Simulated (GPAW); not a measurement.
**Magnetic state of MnGa15As16 (GaAs64 Mn2 d9p79) from several starts**

A self-consistent run ends on one state, which hangs on the start. Several orders of MnGa15As16 (GaAs64 Mn2 d9p79) are started in GPAW and their energies compared.

Method: PBE with U = 4 eV on Mn d; plane waves with GPAW's PAW setups, scalar-relativistic, in GPAW 26.7.0.

**1. Set-up**

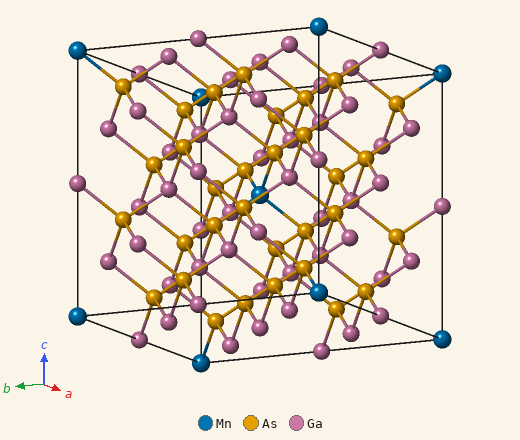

Start, viewed from a free direction; manganese blue, arsenic orange, gallium pink. Bonds to atoms that aren't drawn are left out. Some periodic images of atoms are drawn too.

The cell holds 64 atoms: 2 Mn, 32 As and 30 Ga. Its edges and angles: a = 11.306 Å, b = 11.306 Å, c = 11.306 Å, α = 90.0°, β = 90.0°, γ = 90.0°. substitutional dopants on the host's lattice, its constants typed without a cited source, atoms not relaxed.

The cell is a made-up one and need not be a known phase.

**2. Run 1 (ferro ++)**

The parallel start comes first: it fits the smallest cell, keeps the most symmetry and shows whether parallel moments form. A Hubbard term is added for the open shell, at a value in common use.

File order1.py:

```python
import json
import numpy as np
from ase import Atoms
from ase.parallel import paropen, parprint
from gpaw import GPAW

atoms = Atoms(['Mn', 'As', 'Ga', 'As', 'Ga', 'As', 'Ga', 'As', 'Ga', 'As', 'Ga', 'As', 'Ga', 'As', 'Ga', 'As', 'Ga', 'As', 'Ga', 'As', 'Ga', 'As', 'Ga', 'As', 'Ga', 'As', 'Ga', 'As', 'Ga', 'As', 'Ga', 'As', 'Ga', 'As', 'Ga', 'As', 'Ga', 'As', 'Ga', 'As', 'Ga', 'As', 'Ga', 'As', 'Ga', 'As', 'Ga', 'As', 'Ga', 'As', 'Ga', 'As', 'Ga', 'As', 'Ga', 'As', 'Mn', 'As', 'Ga', 'As', 'Ga', 'As', 'Ga', 'As'],
    cell=[[11.306, 0.0, 0.0],
         [0.0, 11.306, 0.0],
         [0.0, 0.0, 11.306]],
    scaled_positions=[[0.0, 0.0, 0.0],
         [0.125, 0.125, 0.125],
         [0.0, 0.25, 0.25],
         [0.125, 0.375, 0.375],
         [0.25, 0.0, 0.25],
         [0.375, 0.125, 0.375],
         [0.25, 0.25, 0.0],
         [0.375, 0.375, 0.125],
         [0.0, 0.0, 0.5],
         [0.125, 0.125, 0.625],
         [0.0, 0.25, 0.75],
         [0.125, 0.375, 0.875],
         [0.25, 0.0, 0.75],
         [0.375, 0.125, 0.875],
         [0.25, 0.25, 0.5],
         [0.375, 0.375, 0.625],
         [0.0, 0.5, 0.0],
         [0.125, 0.625, 0.125],
         [0.0, 0.75, 0.25],
         [0.125, 0.875, 0.375],
         [0.25, 0.5, 0.25],
         [0.375, 0.625, 0.375],
         [0.25, 0.75, 0.0],
         [0.375, 0.875, 0.125],
         [0.0, 0.5, 0.5],
         [0.125, 0.625, 0.625],
         [0.0, 0.75, 0.75],
         [0.125, 0.875, 0.875],
         [0.25, 0.5, 0.75],
         [0.375, 0.625, 0.875],
         [0.25, 0.75, 0.5],
         [0.375, 0.875, 0.625],
         [0.5, 0.0, 0.0],
         [0.625, 0.125, 0.125],
         [0.5, 0.25, 0.25],
         [0.625, 0.375, 0.375],
         [0.75, 0.0, 0.25],
         [0.875, 0.125, 0.375],
         [0.75, 0.25, 0.0],
         [0.875, 0.375, 0.125],
         [0.5, 0.0, 0.5],
         [0.625, 0.125, 0.625],
         [0.5, 0.25, 0.75],
         [0.625, 0.375, 0.875],
         [0.75, 0.0, 0.75],
         [0.875, 0.125, 0.875],
         [0.75, 0.25, 0.5],
         [0.875, 0.375, 0.625],
         [0.5, 0.5, 0.0],
         [0.625, 0.625, 0.125],
         [0.5, 0.75, 0.25],
         [0.625, 0.875, 0.375],
         [0.75, 0.5, 0.25],
         [0.875, 0.625, 0.375],
         [0.75, 0.75, 0.0],
         [0.875, 0.875, 0.125],
         [0.5, 0.5, 0.5],
         [0.625, 0.625, 0.625],
         [0.5, 0.75, 0.75],
         [0.625, 0.875, 0.875],
         [0.75, 0.5, 0.75],
         [0.875, 0.625, 0.875],
         [0.75, 0.75, 0.5],
         [0.875, 0.875, 0.625]],
    pbc=True,
    magmoms=[4.5, 0.0, 0.0, 0.0, 0.0, 0.0, 0.0, 0.0, 0.0, 0.0, 0.0, 0.0, 0.0, 0.0, 0.0, 0.0, 0.0, 0.0, 0.0, 0.0, 0.0, 0.0, 0.0, 0.0, 0.0, 0.0, 0.0, 0.0, 0.0, 0.0, 0.0, 0.0, 0.0, 0.0, 0.0, 0.0, 0.0, 0.0, 0.0, 0.0, 0.0, 0.0, 0.0, 0.0, 0.0, 0.0, 0.0, 0.0, 0.0, 0.0, 0.0, 0.0, 0.0, 0.0, 0.0, 0.0, 4.5, 0.0, 0.0, 0.0, 0.0, 0.0, 0.0, 0.0])
atoms.calc = GPAW(mode={'name': 'pw', 'ecut': 450},
    xc='PBE',
    kpts={'size': (3, 3, 3), 'gamma': True},
    occupations={'name': 'fermi-dirac', 'width': 0.05},
    convergence={'density': 1e-05, 'energy': 1e-05},
    maxiter=200,
    mixer={'name': 'pulay', 'beta': 0.05, 'nmaxold': 6, 'weight': 50},
    setups={'Mn': ':d,4.0'},
    symmetry={'tolerance': 1e-4},
    txt='order1.txt')
e = atoms.get_potential_energy(force_consistent=True)
res = {'free_energy': e, 'energy_sigma0': atoms.get_potential_energy(), 'fermi_energy': atoms.calc.get_fermi_level()}
res['moments'] = atoms.get_magnetic_moments().tolist()
res['total'] = atoms.get_magnetic_moment()
parprint('site moments (muB):', np.round(res['moments'], 3))
parprint(f"total moment: {res['total']:.3f} muB")
parprint(f'free energy: {e:.6f} eV')
atoms.calc.write('order1.gpw')
with paropen('results.json', 'w') as f:
    json.dump(res, f)
```

Command:

```bash
> OMP_NUM_THREADS=1 mpirun -n 4 gpaw python order1.py > order1.log
```

Numbers of over 12 decimals in the logs are rounded to 6 here.

Output:

```text
site moments (muB): [ 4.262e+00 -4.900e-02  4.000e-03 -6.000e-03  4.000e-03 -6.000e-03
  4.000e-03 -6.000e-03  1.000e-03 -6.000e-03  4.000e-03 -6.000e-03
  4.000e-03 -6.000e-03  4.000e-03 -4.900e-02  1.000e-03 -6.000e-03
  4.000e-03 -6.000e-03  4.000e-03 -4.900e-02  4.000e-03 -6.000e-03
  1.000e-03 -6.000e-03  4.000e-03 -4.900e-02  4.000e-03 -6.000e-03
  4.000e-03 -6.000e-03  1.000e-03 -6.000e-03  4.000e-03 -4.900e-02
  4.000e-03 -6.000e-03  4.000e-03 -6.000e-03  1.000e-03 -6.000e-03
  4.000e-03 -6.000e-03  4.000e-03 -4.900e-02  4.000e-03 -6.000e-03
  1.000e-03 -6.000e-03  4.000e-03 -6.000e-03  4.000e-03 -6.000e-03
  4.000e-03 -4.900e-02  4.262e+00 -4.900e-02  4.000e-03 -6.000e-03
  4.000e-03 -6.000e-03  4.000e-03 -6.000e-03]
total moment: 8.580 muB
free energy: -272.003203 eV

--- order1.txt ---
Input parameters:
  mode=PW(ecut=450),
  convergence={'density': 1e-05, 'energy': 1e-05},
  kpts=MonkhorstPack(size=(3, 3, 3), gamma=True),
  maxiter=200,
  mixer=Pulay(name='pulay', nmaxold=6, beta=0.05, weight=50, sigma=0.015, g_ss=None),
  occupations=Occupations(name='fermi-dirac', width=0.05),
  setups={'Mn': ':d,4.0'},
  symmetry=Symmetry(tolerance=0.0001),
  xc=XC(name='PBE')

Diagonalizing LCAO Hamiltonian
Converting LCAO to pw mode
        .---------------------------.
       /|                           |
      / |                           |
     /  |  As            As         |
    /   |       As            As    |
   /  Ga|           Ga              |
  /    As         As As         As  |
 *      |  Ga             Ga        |
 |      |As As         As As        |
 | Ga   |    Ga  Ga        Ga       |
 |      Ga As As      Ga As As      |
 |   As |       As As         As    |
 |    Ga| Ga        Ga  Ga          |
 |     As         As As         As  |
 Ga     .--Ga--Ga---------Ga--------.
 |     / As As         As As       /
 | Ga /      Ga  Ga        Ga     /
 |   Ga Ga    As   Ga Ga    As   /
 |  /As            As           /
 | /      Ga            Ga     /
 |/                           /
 Mn------------Ga------------*

Atoms  # Å, Bohr magnetons
|    | symbol |        x |        y |        z |    initial magnetic moments |
|----|--------|----------|----------|----------|-----------------------------|
|  0 |     Mn | 0.000000 | 0.000000 | 0.000000 | ( 0.0000,  0.0000,  4.5000) |
|  1 |     As | 1.413250 | 1.413250 | 1.413250 | ( 0.0000,  0.0000,  0.0000) |
|  2 |     Ga | 0.000000 | 2.826500 | 2.826500 | ( 0.0000,  0.0000,  0.0000) |
|  3 |     As | 1.413250 | 4.239750 | 4.239750 | ( 0.0000,  0.0000,  0.0000) |
|  4 |     Ga | 2.826500 | 0.000000 | 2.826500 | ( 0.0000,  0.0000,  0.0000) |
|  5 |     As | 4.239750 | 1.413250 | 4.239750 | ( 0.0000,  0.0000,  0.0000) |
|  6 |     Ga | 2.826500 | 2.826500 | 0.000000 | ( 0.0000,  0.0000,  0.0000) |
|  7 |     As | 4.239750 | 4.239750 | 1.413250 | ( 0.0000,  0.0000,  0.0000) |
|  8 |     Ga | 0.000000 | 0.000000 | 5.653000 | ( 0.0000,  0.0000,  0.0000) |
|  9 |     As | 1.413250 | 1.413250 | 7.066250 | ( 0.0000,  0.0000,  0.0000) |
| 10 |     Ga | 0.000000 | 2.826500 | 8.479500 | ( 0.0000,  0.0000,  0.0000) |
| 11 |     As | 1.413250 | 4.239750 | 9.892750 | ( 0.0000,  0.0000,  0.0000) |
| 12 |     Ga | 2.826500 | 0.000000 | 8.479500 | ( 0.0000,  0.0000,  0.0000) |
| 13 |     As | 4.239750 | 1.413250 | 9.892750 | ( 0.0000,  0.0000,  0.0000) |
| 14 |     Ga | 2.826500 | 2.826500 | 5.653000 | ( 0.0000,  0.0000,  0.0000) |
| 15 |     As | 4.239750 | 4.239750 | 7.066250 | ( 0.0000,  0.0000,  0.0000) |
| 16 |     Ga | 0.000000 | 5.653000 | 0.000000 | ( 0.0000,  0.0000,  0.0000) |
| 17 |     As | 1.413250 | 7.066250 | 1.413250 | ( 0.0000,  0.0000,  0.0000) |
| 18 |     Ga | 0.000000 | 8.479500 | 2.826500 | ( 0.0000,  0.0000,  0.0000) |
| 19 |     As | 1.413250 | 9.892750 | 4.239750 | ( 0.0000,  0.0000,  0.0000) |
| 20 |     Ga | 2.826500 | 5.653000 | 2.826500 | ( 0.0000,  0.0000,  0.0000) |
| 21 |     As | 4.239750 | 7.066250 | 4.239750 | ( 0.0000,  0.0000,  0.0000) |
| 22 |     Ga | 2.826500 | 8.479500 | 0.000000 | ( 0.0000,  0.0000,  0.0000) |
| 23 |     As | 4.239750 | 9.892750 | 1.413250 | ( 0.0000,  0.0000,  0.0000) |
| 24 |     Ga | 0.000000 | 5.653000 | 5.653000 | ( 0.0000,  0.0000,  0.0000) |
| 25 |     As | 1.413250 | 7.066250 | 7.066250 | ( 0.0000,  0.0000,  0.0000) |
| 26 |     Ga | 0.000000 | 8.479500 | 8.479500 | ( 0.0000,  0.0000,  0.0000) |
| 27 |     As | 1.413250 | 9.892750 | 9.892750 | ( 0.0000,  0.0000,  0.0000) |
| 28 |     Ga | 2.826500 | 5.653000 | 8.479500 | ( 0.0000,  0.0000,  0.0000) |
| 29 |     As | 4.239750 | 7.066250 | 9.892750 | ( 0.0000,  0.0000,  0.0000) |
| 30 |     Ga | 2.826500 | 8.479500 | 5.653000 | ( 0.0000,  0.0000,  0.0000) |
| 31 |     As | 4.239750 | 9.892750 | 7.066250 | ( 0.0000,  0.0000,  0.0000) |
| 32 |     Ga | 5.653000 | 0.000000 | 0.000000 | ( 0.0000,  0.0000,  0.0000) |
[...]
| 42 |     Ga | 5.653000 | 2.826500 | 8.479500 | ( 0.0000,  0.0000,  0.0000) |
[...]
| 44 |     Ga | 8.479500 | 0.000000 | 8.479500 | ( 0.0000,  0.0000,  0.0000) |
| 45 |     As | 9.892750 | 1.413250 | 9.892750 | ( 0.0000,  0.0000,  0.0000) |
| 46 |     Ga | 8.479500 | 2.826500 | 5.653000 | ( 0.0000,  0.0000,  0.0000) |
| 47 |     As | 9.892750 | 4.239750 | 7.066250 | ( 0.0000,  0.0000,  0.0000) |
| 48 |     Ga | 5.653000 | 5.653000 | 0.000000 | ( 0.0000,  0.0000,  0.0000) |
| 49 |     As | 7.066250 | 7.066250 | 1.413250 | ( 0.0000,  0.0000,  0.0000) |
| 50 |     Ga | 5.653000 | 8.479500 | 2.826500 | ( 0.0000,  0.0000,  0.0000) |
| 51 |     As | 7.066250 | 9.892750 | 4.239750 | ( 0.0000,  0.0000,  0.0000) |
| 52 |     Ga | 8.479500 | 5.653000 | 2.826500 | ( 0.0000,  0.0000,  0.0000) |
| 53 |     As | 9.892750 | 7.066250 | 4.239750 | ( 0.0000,  0.0000,  0.0000) |
| 54 |     Ga | 8.479500 | 8.479500 | 0.000000 | ( 0.0000,  0.0000,  0.0000) |
| 55 |     As | 9.892750 | 9.892750 | 1.413250 | ( 0.0000,  0.0000,  0.0000) |
| 56 |     Mn | 5.653000 | 5.653000 | 5.653000 | ( 0.0000,  0.0000,  4.5000) |
| 57 |     As | 7.066250 | 7.066250 | 7.066250 | ( 0.0000,  0.0000,  0.0000) |
| 58 |     Ga | 5.653000 | 8.479500 | 8.479500 | ( 0.0000,  0.0000,  0.0000) |
| 59 |     As | 7.066250 | 9.892750 | 9.892750 | ( 0.0000,  0.0000,  0.0000) |
| 60 |     Ga | 8.479500 | 5.653000 | 8.479500 | ( 0.0000,  0.0000,  0.0000) |
| 61 |     As | 9.892750 | 7.066250 | 9.892750 | ( 0.0000,  0.0000,  0.0000) |
| 62 |     Ga | 8.479500 | 8.479500 | 5.653000 | ( 0.0000,  0.0000,  0.0000) |
| 63 |     As | 9.892750 | 9.892750 | 7.066250 | ( 0.0000,  0.0000,  0.0000) |

Unit cell  # Å
[...]
Cutoff: 450.000000 eV

Spin-components: 2 (collinear spins)
Bands:           178
Projectors:      322
Spin-degeneracy: 1
Datatype:        complex128

Parallelization:
  kpt:    4
  domain: 1
  band:   1

Density:
  Valence electrons: 280.0
  Components: 2
  Grid points: [56 56 56]
  Charge: 0.0  # |e|

Potential:
  Grid points: [56 56 56]

species:
  Mn:
    name:    Manganese
    Z:       25.0
    valence: 15
    core:    10
    charge:  0.0  # [|e|]
    Hubbard: {U: 4.0,  # eV
              l: 2,
              scale: True}
    compensation charges:
      type: gauss
      rc: 0.38  # [Å]
      lmax: 2
    cutoffs:
      filter: 2.14  # [Å]
      core: 0.86  # [Å]
    projectors
    | kind |    occ | energy [eV] | rcut [Å] |
    |------|--------|-------------|----------|
    |   3s |  2.000 |     -85.859 |    1.275 |
    |   4s |  2.000 |      -5.106 |    1.275 |
    |   3p |  6.000 |     -54.597 |    1.281 |
    |   4p |  0.000 |      -1.371 |    1.281 |
    |   3d |  5.000 |      -6.771 |    1.138 |
    |    d |        |      20.441 |    1.138 |

    Using partial waves for Mn as LCAO basis

  As:
    name:    Arsenic
    Z:       33.0
    valence: 5
    core:    28
    charge:  0.0  # [|e|]
    compensation charges:
      type: gauss
      rc: 0.33  # [Å]
      lmax: 2
    cutoffs:
      filter: 1.87  # [Å]
      core: 2.96  # [Å]
    projectors
    | kind |    occ | energy [eV] | rcut [Å] |
    |------|--------|-------------|----------|
    |   4s |  2.000 |     -14.487 |    1.058 |
    |   4p |  3.000 |      -5.196 |    1.058 |
    |    s |        |      12.725 |    1.058 |
    |    p |        |      22.016 |    1.058 |
    |    d |        |       0.000 |    1.058 |

    Using partial waves for As as LCAO basis

  Ga:
    name:    Gallium
    Z:       31.0
    valence: 3
    core:    28
    charge:  0.0  # [|e|]
    compensation charges:
      type: gauss
      rc: 0.37  # [Å]
      lmax: 2
    cutoffs:
      filter: 2.06  # [Å]
      core: 4.17  # [Å]
    projectors
    | kind |    occ | energy [eV] | rcut [Å] |
    |------|--------|-------------|----------|
    |   4s |  2.000 |      -8.945 |    1.164 |
    |   4p |  1.000 |      -2.580 |    1.164 |
    |    s |        |      18.266 |    1.164 |
    |    p |        |      24.631 |    1.164 |
    |    d |        |       0.000 |    1.164 |

    Using partial waves for Ga as LCAO basis

Reference energy: -3617663.477219  # eV

eigensolver:
  PPCG
  Converge bands: occupied
  niter=2

density mixing:
  Pulay-Mixer
  Linear mixing parameters: 0.05
  Old densities: 6
  Fourier metric: weight=50, sigma=0.015

occupation numbers:
  Fermi-Dirac:
    width: 0.0500  # eV

poisson solver:
  ecut: 3600.000000  # eV

xc functional:
  name: PBE with 2 nearest neighbor stencil

convergence criteria:
- Maximum integral of absolute [dens]ity change: 1e-05 electrons / valence electron
- Maximum [total energy] change in last 3 cyles: 1e-05 eV / valence electron
- Maximum integral of absolute [eigenst]ate change: 4e-08 eV^2 / valence electron
maximum number of iterations: 200

SCF iterations
|iter     |      energy | eigst |  dens |  magmom |
|---------|-------------|-------|-------|---------|
|iter:   1|       0s | -274.543148 | -0.12 |       |  +9.0184|
|iter:   2|      42s | -274.079839 | -1.50 | -0.91 |  +9.0080|
|iter:   3|      85s | -272.135460 | -1.31 | -0.94 |  +8.9325|
|iter:   4|     127s | -271.955634 | -1.72 | -1.13 |  +8.8495|
|iter:   5|     170s | -272.094628 | -1.79 | -1.28 |  +8.6770|
|iter:   6|     212s | -272.071023 | -2.62 | -1.59 |  +8.6184|
|iter:   7|     255s | -271.981091 | -2.72 | -1.86 |  +8.6103|
|iter:   8|     297s | -271.977505 | -3.85 | -2.41 |  +8.6121|
|iter:   9|     339s | -271.976949 | -3.49 | -2.44 |  +8.6019|
|iter:  10|     382s | -271.976388c| -4.69 | -2.71 |  +8.5987|
[... 12 iterations left out ...]
|iter:  23|     825s | -271.976987c| -8.14c| -4.27 |  +8.5811|
|iter:  24|     848s | -271.976988c| -8.15c| -4.38 |  +8.5809|
|iter:  25|     870s | -271.976988c| -8.27c| -4.45 |  +8.5807|
|iter:  26|     893s | -271.976988c| -7.79c| -4.50 |  +8.5802|
|iter:  27|     916s | -271.976988c| -8.01c| -4.75 |  +8.5802|
|iter:  28|     938s | -271.976988c| -8.59c| -4.80 |  +8.5802|
|iter:  29|     961s | -271.976988c| -8.74c| -4.81 |  +8.5802|
|iter:  30|     984s | -271.976988c| -8.85c| -4.83 |  +8.5801|
|iter:  31|    1007s | -271.976988c| -8.86c| -4.92 |  +8.5800|
|iter:  32|    1029s | -271.976988c| -8.79c| -5.07c|  +8.5799|

Converged in 32 steps
Energy contributions relative to reference atoms: (reference = -3617663.477219)

Energy contributions:
  Kinetic:         881.394505
  Coulomb:        -778.669189
  Zero:              0.743360
  External:          0.000000
  Xc:             -375.419451
  Entropy:          -0.052429
  Spinorbit:         0.000000
  ----------------------------
  Free energy:    -272.003203
  Extrapolated:   -271.976988

dipole moment: (-227.270267, -227.270267, -227.270267)  # |e|*Ang

Total magnetic moment: (0.000000, 0.000000, 8.579928)

Local magnetic moments
|        x |        y |         z |
|----------|----------|-----------|
| 0.000000 | 0.000000 |  4.262054 |  # Mn   0
| 0.000000 | 0.000000 | -0.049109 |  # As   1
| 0.000000 | 0.000000 |  0.004290 |  # Ga   2
| 0.000000 | 0.000000 | -0.006015 |  # As   3
| 0.000000 | 0.000000 |  0.004290 |  # Ga   4
| 0.000000 | 0.000000 | -0.006015 |  # As   5
| 0.000000 | 0.000000 |  0.004290 |  # Ga   6
| 0.000000 | 0.000000 | -0.006015 |  # As   7
| 0.000000 | 0.000000 |  0.000997 |  # Ga   8
| 0.000000 | 0.000000 | -0.006015 |  # As   9
| 0.000000 | 0.000000 |  0.004290 |  # Ga  10
| 0.000000 | 0.000000 | -0.006015 |  # As  11
| 0.000000 | 0.000000 |  0.004290 |  # Ga  12
| 0.000000 | 0.000000 | -0.006015 |  # As  13
| 0.000000 | 0.000000 |  0.004290 |  # Ga  14
| 0.000000 | 0.000000 | -0.049109 |  # As  15
[...]
| 0.000000 | 0.000000 |  0.004290 |  # Ga  54
| 0.000000 | 0.000000 | -0.049109 |  # As  55
| 0.000000 | 0.000000 |  4.262054 |  # Mn  56
| 0.000000 | 0.000000 | -0.049109 |  # As  57
| 0.000000 | 0.000000 |  0.004290 |  # Ga  58
| 0.000000 | 0.000000 | -0.006015 |  # As  59
| 0.000000 | 0.000000 |  0.004290 |  # Ga  60
| 0.000000 | 0.000000 | -0.006015 |  # As  61
| 0.000000 | 0.000000 |  0.004290 |  # Ga  62
| 0.000000 | 0.000000 | -0.006015 |  # As  63

Fermi level: 4.702
Eigenvalues  # (at kpt = [0.000, 0.000, 0.000])
| band index |      eig [eV] | occ [0-1] |      eig [eV] | occ [0-1] |
|------------|---------------|-----------|---------------|-----------|
|          0 |       -76.395 |     1.000 |       -71.649 |     1.000 |
|        ... |               |           |               |           |
|        130 |         3.780 |     1.000 |         3.851 |     1.000 |
|        131 |         3.780 |     1.000 |         3.851 |     1.000 |
|        132 |         3.780 |     1.000 |         3.851 |     1.000 |
|        133 |         3.817 |     1.000 |         4.773 |     0.194 |
|        134 |         3.817 |     1.000 |         4.773 |     0.194 |
|        135 |         3.830 |     1.000 |         4.773 |     0.194 |
|        136 |         3.830 |     1.000 |         5.650 |     0.000 |
|        137 |         4.150 |     1.000 |         5.955 |     0.000 |
|        138 |         4.150 |     1.000 |         5.955 |     0.000 |
|        139 |         4.150 |     1.000 |         5.955 |     0.000 |
|        140 |         4.391 |     0.998 |         6.337 |     0.000 |
|        141 |         4.391 |     0.998 |         6.357 |     0.000 |
|        142 |         4.391 |     0.998 |         6.357 |     0.000 |
|        143 |         5.169 |     0.000 |         6.395 |     0.000 |
|        144 |         5.169 |     0.000 |         6.395 |     0.000 |
|        145 |         5.169 |     0.000 |         6.395 |     0.000 |
|        ... |               |           |               |           |
|        177 |         8.277 |     0.000 |         8.733 |     0.000 |

No gap
No difference between direct/indirect transitions
```

Wall time 18 min (4 MPI ranks of Arm Neoverse V1, shared host); peak memory 4.2 GiB; 73 min of CPU time.

Spin moment in the augmentation sphere by element, in μB:

```tsv
element	atoms	mean	spread (r.m.s.)	least	largest
Mn	2	4.26	0.00	4.26	4.26
As	32	-0.02	0.02	-0.05	-0.01
Ga	30	0.00	0.00	0.00	0.00
```

The atoms farthest from the mean of their element:

```tsv
atom	x, y, z (Å)	spin moment in the augmentation sphere (μB)
As2	1.41, 1.41, 1.41	-0.05
As16	4.24, 4.24, 7.07	-0.05
As28	1.41, 9.89, 9.89	-0.05
As22	4.24, 7.07, 4.24	-0.05
As56	9.89, 9.89, 1.41	-0.05
As58	7.07, 7.07, 7.07	-0.05
As46	9.89, 1.41, 9.89	-0.05
As36	7.07, 4.24, 4.24	-0.05
```

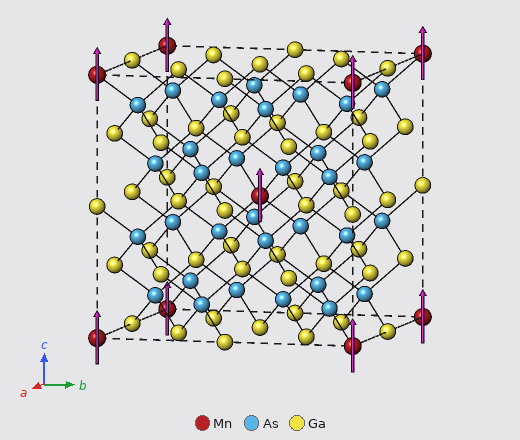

Spin moment in the augmentation sphere as arrows, the longest 4.26 μB. Up and down stand for the sign. Arrows give size and sign along the axis of quantisation, drawn up and down the page. Bonds to atoms that aren't drawn are left out. Some periodic images of atoms are drawn too.

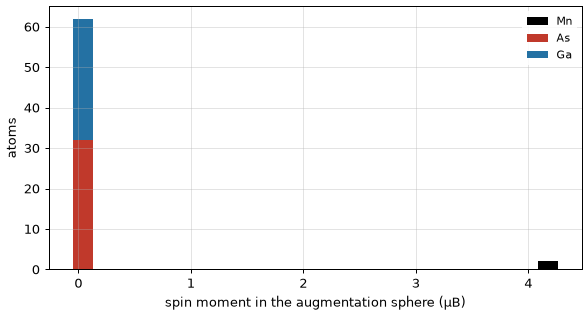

Spin moment in the augmentation sphere as a stacked histogram.

Numbers from this step:

```
magnetization : 8.580 μB
final state   : ferromagnetic
```

After 32 cycles the largest moment stands at 4.26 μB.

(Part 1 of 2 ends here.)

[Logs and program files are shortened in this print: banners, set-up blocks, solver, clock and traceback lines can be left out without a mark of their own.]

[Logs are printed without paths, hosts, clocks, repeated set-up lines and the standing remarks that a program may print on its own settings, such as how far it seeks lower states.]

[Hosts, paths, dates, database ids (printed as entryN), source tags and the programs' standing remarks are cut or masked in the printed files.]

[Where a cell is said to come from a database of computed structures, the database is the Materials Project.]
